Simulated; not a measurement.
```
CELL_PARAMETERS angstrom
4.65548 0.00000 0.00000
0.00000 4.65548 0.00000
0.00000 0.00000 32.77658
ATOMIC_POSITIONS crystal
Mg 0.50000 0.50000 0.09960
Mg 0.00000 0.00000 0.59960
Mg 0.00000 0.00000 0.40040
Mg 0.50000 0.50000 0.90040
Cd 0.00000 0.00000 0.19923
Cd 0.50000 0.50000 0.69923
Cd 0.50000 0.50000 0.30077
Cd 0.00000 0.00000 0.80077
Cd 0.00000 0.00000 0.00000
Cd 0.50000 0.50000 0.50000
Te 0.50000 0.00000 0.25000
Te 0.00000 0.50000 0.75000
Te 0.00000 0.50000 0.35178
Te 0.50000 0.00000 0.85178
Te 0.50000 0.00000 0.44901
Te 0.00000 0.50000 0.94901
Te 0.50000 0.00000 0.05099
Te 0.00000 0.50000 0.55099
Te 0.00000 0.50000 0.14822
Te 0.50000 0.00000 0.64822
```

Space group I-4m2; a structure generated by program, which may or may not match a known phase.

Level of theory: DFT PBE, scalar-relativistic, plane waves, PAW.

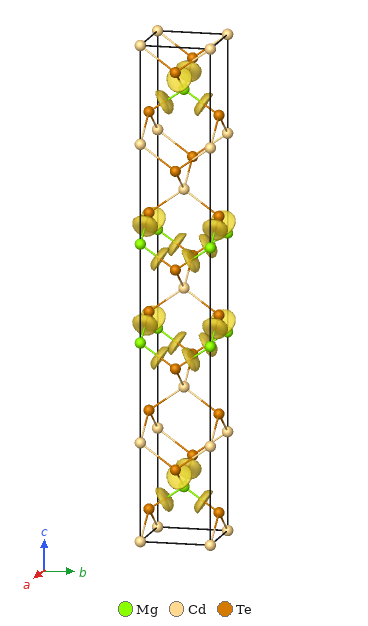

Mg$_{2}$Cd$_{3}$Te$_{5}$. Isosurface of the electron localisation function at 0.75 (yellow), seen slightly off an axis. Only the valence region is drawn (cores and ρ < 0.01 e/Å³ removed). Sticks mark near contacts.

Identify the bonds, lone pairs and shells in this picture.

Answer. At this value the surface marks out 16 lobes of the valence shell of Te pointing towards Mg (polar bonds), counted in one cell of 20 atoms. Regions shared between cells count once. Profiles from the grid: Mg–Te (2.82 Å): the ELF peaks at about 0.85 in the valence shell of Te, 1.4 Å from its nucleus, and is about 0.85 at the midpoint. Cd–Te (2.86 Å): the ELF is about 0.50 at the midpoint and 0.15 at its lowest between the atoms.

Cost: the PBE cell relaxation behind this (10 atoms in its input) needed 4.7 min (wall time) on 4 threads of Arm Neoverse V1, with a peak memory of 1.9 GiB. The command was `dft run input.yaml --threads 4 --pin off --max-ram 8192MiB --backend cpu --events-out ev --progress --plain --runs-dir out`. The host was shared with other jobs. The program was a development build.
